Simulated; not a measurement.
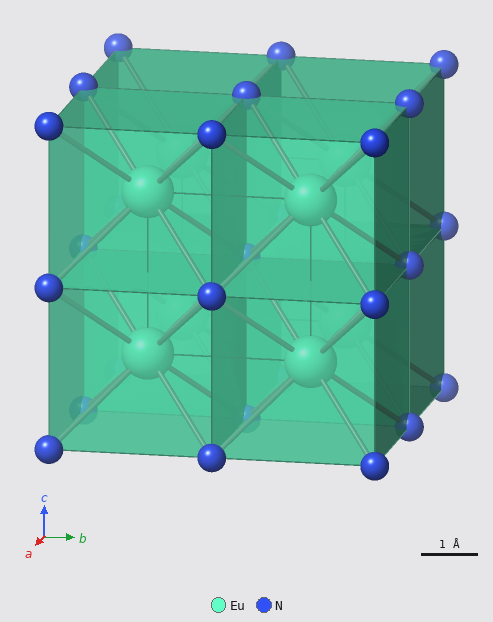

The structure (polyhedral view of the cell of the calculation, seen slightly off an axis; polyhedra are completed across the faces of the cell). An atom can appear more than once, as a periodic image.

Run report: EuN, single-point calculation (part 1 of 2)

EuN (Pm-3m, 2 atoms in the cell), computed with DFT PBE+U, scalar-relativistic, plane waves, PAW, Ueff = 5 eV on Eu atom 1 f, spin-polarised.

The structure was built on a prototype by a generator; it need not be a known phase. It belongs to a series of runs on one base structure; here: from atoms, default search. Figures and captions count atoms from 1; the log counts them from 0 in places.

**What the program printed**
```
Eu: projections on atomic orbitals take those of the free atom [Kr 4d10] 4f7 5s2 5p6 5d0 6s2, of charge +0.00 (hamiltonian.pseudopotentials.projection_atoms); the dataset's partial waves leave at most 1.0e-3 of an orbital's norm unspanned inside its sphere
N: projections on atomic orbitals take those of the free atom [He] 2s2 2p3, of charge +0.00 (hamiltonian.pseudopotentials.projection_atoms); the dataset's partial waves leave at most 9.3e-9 of an orbital's norm unspanned inside its sphere
Engine: dft, aarch64-unknown-linux-gnu
Pseudopotentials: kind: paw
Pseudopotential: Eu, paw, valence charge 17, recommended cutoff 420 eV (normal), Eu.paw
Pseudopotential: N, paw, valence charge 5, recommended cutoff 420 eV (normal), N.paw
Functional definition: PBE
  parameter kappa = 0.804
  parameter beta = 0.06672455060314922
  exchange = pbe_x(kappa = kappa, mu = beta*pi^2/3)
  correlation = pbe_c(beta = beta)
Crystal: 2 atoms, lattice volume = 27.117 Å³
Basis set: ecut = 420 eV, 515 PW (Γ), exchange–correlation on 48×48×48 points (8 copies of the dense FFT grid, shifted against one another)
Bands: 21, of which v1, the nominal top of the filled ones, is band 11 counted from 1 (10 counted from 0)
Symmetry: 48 space group operations
Space group: Pm-3m (ITA 221), of the structure as read, at distance tolerance 3.0e-5 Å
Magnetic group: BNS 221.92 (UNI 1594), of the structure as read, at distance tolerance 3.0e-5 Å
k-points: 20 of 216
Non-local potential: Eu, projectors of the file, l = 0: 3, l = 1: 2, l = 2: 2, l = 3: 3
Non-local potential: N, projectors of the file, l = 0: 2, l = 1: 2, l = 2: 1
PAW form: soft (Blöchl's): semilocal exchange-correlation on the pseudo side does not see the compensation charge
PAW one-centre angular grid: Eu, 590 points (default); XC on 64 Gauss nodes
PAW one-centre angular grid: N, 110 points (default); XC on 64 Gauss nodes
Initial density: superposition of atomic densities (chi_scale 0.1, normalization cell)
Initial wavefunctions: pseudopotential atomic-orbital guess
Functional: x = pbe(κ = 0.804, μ = 0.2195149727645171), c = pbe(β = 0.06672455060314922)
SCF iter   1: F=—  HF=-9152.125782 eV  |F-HF|=—  |Δ(HF+E_count)|=         —  Δρ=9.30e-2 (↑9.30e-2 ↓8.00e-2)  dr2=1.15e1  dr2_m=1.26e-1  M=6.000 μB ∫|m|=6.032 μB  β_m=0.30  ethr=3.10e-3  ⟨swp⟩=5.8  Hψ=3781  notcnv=0  defer=10
preconditioner: auto → none  [insulator: Δε(μ)=0.279 eV  Ē_g=15.641 eV  σ=0.050 eV  W_gap=1.00  n_scr=6 (ndim 8)  ℏωp=31.9 eV  f_vac=0.000  D(μ)=0.00/eV (n_scr^D=0)  ε∞_Penn≈5.2]
SCF iter   2: F=—  HF=-9149.863581 eV  |F-HF|=—  |Δ(HF+E_count)|=    2.26e0  Δρ=4.15e-2 (↑4.15e-2 ↓3.38e-2)  dr2=1.01e0  dr2_m=4.12e-2  M=6.036 μB ∫|m|=6.254 μB  β_m=0.27  ethr=3.10e-3  ⟨swp⟩=3.3  Hψ=2275  notcnv=0  defer=1
SCF iter   3: F=—  HF=-9149.596929 eV  |F-HF|=—  |Δ(HF+E_count)|=   2.67e-1  Δρ=1.94e-2 (↑1.94e-2 ↓1.69e-2)  dr2=2.29e-1  dr2_m=2.84e-2  M=6.009 μB ∫|m|=6.170 μB  β_m=0.57  ethr=3.10e-3  ⟨swp⟩=2.1  Hψ=1343  notcnv=0
SCF iter   4: F=—  HF=-9149.793447 eV  |F-HF|=—  |Δ(HF+E_count)|=   1.97e-1  Δρ=2.62e-2 (↑2.62e-2 ↓1.24e-2)  dr2=5.84e-1  dr2_m=2.03e-2  M=6.009 μB ∫|m|=6.382 μB  β_m=0.47  ethr=1.04e-3  ⟨swp⟩=3.3  Hψ=1974  notcnv=0  defer=1
SCF iter   5: F=—  HF=-9149.718523 eV  |F-HF|=—  |Δ(HF+E_count)|=   7.49e-2  Δρ=1.82e-2 (↑1.82e-2 ↓7.41e-3)  dr2=2.60e-1  dr2_m=1.11e-2  M=5.984 μB ∫|m|=6.373 μB  β_m=0.73  ethr=1.04e-3  ⟨swp⟩=1.6  Hψ=1151  notcnv=0
SCF iter   6: F=—  HF=-9149.664889 eV  |F-HF|=—  |Δ(HF+E_count)|=   5.36e-2  Δρ=6.84e-3 (↑6.84e-3 ↓3.67e-3)  dr2=4.26e-2  dr2_m=1.78e-3  M=5.984 μB ∫|m|=6.381 μB  β_m=0.67  ethr=1.04e-3  ⟨swp⟩=1.9  Hψ=995  notcnv=0
SCF iter   7: F=—  HF=-9149.689964 eV  |F-HF|=—  |Δ(HF+E_count)|=   2.51e-2  Δρ=6.19e-3 (↑6.19e-3 ↓1.69e-3)  dr2=7.10e-3  dr2_m=3.49e-3  M=6.020 μB ∫|m|=6.435 μB  β_m=0.49  ethr=1.94e-4  ⟨swp⟩=2.1  Hψ=1310  notcnv=0
SCF iter   8: F=—  HF=-9149.714058 eV  |F-HF|=—  |Δ(HF+E_count)|=   2.41e-2  Δρ=1.10e-2 (↑1.10e-2 ↓2.21e-3)  dr2=2.53e-2  dr2_m=1.02e-2  M=6.029 μB ∫|m|=6.478 μB  β_m=0.30  ethr=3.23e-5  ⟨swp⟩=1.0  Hψ=913  notcnv=0  recentre
SCF iter   9: F=—  HF=-9149.717730 eV  |F-HF|=—  |Δ(HF+E_count)|=   3.67e-3  Δρ=1.13e-2 (↑1.13e-2 ↓1.89e-3)  dr2=3.32e-2  dr2_m=9.95e-3  M=6.031 μB ∫|m|=6.481 μB  β_m=0.65  ethr=3.23e-5  ⟨swp⟩=1.5  Hψ=900  notcnv=0
SCF iter  10: F=—  HF=-9149.718007 eV  |F-HF|=—  |Δ(HF+E_count)|=   2.78e-4  Δρ=9.02e-3 (↑9.02e-3 ↓1.62e-3)  dr2=1.50e-2  dr2_m=6.79e-3  M=6.027 μB ∫|m|=6.484 μB  β_m=0.64  ethr=3.23e-5  ⟨swp⟩=1.6  Hψ=1040  notcnv=0
SCF iter  11: F=—  HF=-9149.722611 eV  |F-HF|=—  |Δ(HF+E_count)|=   4.60e-3  Δρ=9.20e-3 (↑9.20e-3 ↓1.40e-3)  dr2=1.86e-2  dr2_m=6.81e-3  M=6.028 μB ∫|m|=6.491 μB  β_m=0.36  ethr=3.23e-5  ⟨swp⟩=1.5  Hψ=912  notcnv=0
SCF iter  12: F=—  HF=-9149.725706 eV  |F-HF|=—  |Δ(HF+E_count)|=   3.10e-3  Δρ=8.52e-3 (↑8.52e-3 ↓1.27e-3)  dr2=1.65e-2  dr2_m=5.81e-3  M=6.027 μB ∫|m|=6.498 μB  β_m=0.32  ethr=3.23e-5  ⟨swp⟩=1.5  Hψ=926  notcnv=0
SCF iter  13: F=—  HF=-9149.722345 eV  |F-HF|=—  |Δ(HF+E_count)|=   3.36e-3  Δρ=9.73e-3 (↑9.73e-3 ↓1.47e-3)  dr2=2.26e-2  dr2_m=7.54e-3  M=6.030 μB ∫|m|=6.490 μB  β_m=0.35  ethr=3.23e-5  ⟨swp⟩=1.5  Hψ=950  notcnv=0
SCF iter  14: F=—  HF=-9149.720008 eV  |F-HF|=—  |Δ(HF+E_count)|=   2.34e-3  Δρ=9.62e-3 (↑9.62e-3 ↓1.42e-3)  dr2=2.09e-2  dr2_m=7.35e-3  M=6.029 μB ∫|m|=6.487 μB  β_m=0.02  ethr=3.23e-5  ⟨swp⟩=1.0  Hψ=840  notcnv=0
SCF iter  15: F=—  HF=-9149.722559 eV  |F-HF|=—  |Δ(HF+E_count)|=   2.55e-3  Δρ=9.41e-3 (↑9.41e-3 ↓1.26e-3)  dr2=2.28e-2  dr2_m=6.62e-3  M=6.030 μB ∫|m|=6.491 μB  β_m=0.03  ethr=3.23e-5  ⟨swp⟩=1.5  Hψ=933  notcnv=0
SCF iter  16: F=—  HF=-9149.725979 eV  |F-HF|=—  |Δ(HF+E_count)|=   3.42e-3  Δρ=8.36e-3 (↑8.36e-3 ↓1.28e-3)  dr2=1.99e-2  dr2_m=5.02e-3  M=6.027 μB ∫|m|=6.505 μB  β_m=0.02  ethr=3.23e-5  ⟨swp⟩=1.4  Hψ=943  notcnv=0
SCF iter  17: F=—  HF=-9149.721270 eV  |F-HF|=—  |Δ(HF+E_count)|=   4.71e-3  Δρ=2.54e-3 (↑2.54e-3 ↓1.40e-3)  dr2=7.20e-4  dr2_m=7.49e-4  M=6.017 μB ∫|m|=6.498 μB  β_m=0.18  ethr=3.23e-5  ⟨swp⟩=2.2  Hψ=1693  notcnv=0  defer=1
SCF iter  18: F=—  HF=-9149.755890 eV  |F-HF|=—  |Δ(HF+E_count)|=   3.46e-2  Δρ=2.50e-3 (↑2.50e-3 ↓7.51e-4)  dr2=2.09e-3  dr2_m=4.99e-4  M=6.014 μB ∫|m|=6.573 μB  β_m=0.59  ethr=3.27e-6  ⟨swp⟩=2.1  Hψ=1760  notcnv=0
SCF iter  19: F=—  HF=-9149.544370 eV  |F-HF|=—  |Δ(HF+E_count)|=         —  Δρ=7.58e-2 (↑7.58e-2 ↓9.84e-3)  dr2=1.79e0  dr2_m=3.68e-1  M=6.279 μB ∫|m|=7.249 μB  β_m=0.59  ethr=3.27e-6  ⟨swp⟩=3.0  Hψ=1960  notcnv=0
Mixer restart at iter 19: flushing history
SCF iter  20: F=—  HF=-9150.942757 eV  |F-HF|=—  |Δ(HF+E_count)|=    1.40e0  Δρ=5.12e-2 (↑4.26e-2 ↓5.12e-2)  dr2=2.75e0  dr2_m=3.85e-2  M=6.000 μB ∫|m|=7.093 μB  β_m=0.45  ethr=3.27e-6  ⟨swp⟩=5.2  Hψ=3821  notcnv=0
SCF iter  21: F=—  HF=-9149.847120 eV  |F-HF|=—  |Δ(HF+E_count)|=    1.10e0  Δρ=3.54e-2 (↑3.54e-2 ↓6.00e-3)  dr2=2.45e-1  dr2_m=1.02e-1  M=6.112 μB ∫|m|=7.364 μB  β_m=0.58  ethr=3.27e-6  ⟨swp⟩=4.5  Hψ=3427  notcnv=0
SCF iter  22: F=—  HF=-9150.137999 eV  |F-HF|=—  |Δ(HF+E_count)|=   2.91e-1  Δρ=1.42e-2 (↑1.42e-2 ↓5.93e-3)  dr2=3.21e-2  dr2_m=1.89e-2  M=6.032 μB ∫|m|=7.521 μB  β_m=0.61  ethr=3.27e-6  ⟨swp⟩=3.8  Hψ=2862  notcnv=0
SCF iter  23: F=—  HF=-9150.161772 eV  |F-HF|=—  |Δ(HF+E_count)|=   2.38e-2  Δρ=5.76e-3 (↑5.76e-3 ↓1.86e-3)  dr2=8.33e-3  dr2_m=2.02e-3  M=6.001 μB ∫|m|=7.619 μB  β_m=0.56  ethr=3.27e-6  ⟨swp⟩=3.9  Hψ=2703  notcnv=0
SCF iter  24: F=—  HF=-9150.171622 eV  |F-HF|=—  |Δ(HF+E_count)|=   9.85e-3  Δρ=2.60e-3 (↑2.60e-3 ↓6.46e-4)  dr2=1.43e-3  dr2_m=5.13e-4  M=6.000 μB ∫|m|=7.589 μB  β_m=0.67  ethr=3.27e-6  ⟨swp⟩=3.0  Hψ=1960  notcnv=0
SCF iter  25: F=—  HF=-9150.178224 eV  |F-HF|=—  |Δ(HF+E_count)|=   6.60e-3  Δρ=1.78e-3 (↑1.78e-3 ↓5.48e-4)  dr2=1.02e-3  dr2_m=2.15e-4  M=6.000 μB ∫|m|=7.572 μB  β_m=0.83  ethr=3.27e-6  ⟨swp⟩=2.2  Hψ=1651  notcnv=0
SCF iter  26: F=—  HF=-9150.182074 eV  |F-HF|=—  |Δ(HF+E_count)|=   3.85e-3  Δρ=1.83e-3 (↑1.83e-3 ↓7.42e-5)  dr2=9.38e-4  dr2_m=2.22e-4  M=6.002 μB ∫|m|=7.560 μB  β_m=0.86  ethr=3.27e-6  ⟨swp⟩=2.8  Hψ=1910  notcnv=0
SCF iter  27: F=—  HF=-9150.180132 eV  |F-HF|=—  |Δ(HF+E_count)|=   1.94e-3  Δρ=1.91e-3 (↑1.91e-3 ↓7.96e-5)  dr2=1.01e-3  dr2_m=2.26e-4  M=6.001 μB ∫|m|=7.569 μB  β_m=0.83  ethr=3.27e-6  ⟨swp⟩=2.6  Hψ=1405  notcnv=0
Initial density: handed on by an earlier stage of this run
```

Timing: the run behind this (2 atoms in its input) took 12 s on 2 threads of Arm Neoverse V2, with a peak memory of 0.35 GiB. The command was `dft run input.yaml --threads 2 --pin off --max-ram 3072MiB --backend cpu --events-out ev --progress --plain --runs-dir out`. The host was shared with other jobs. The program was a development build.
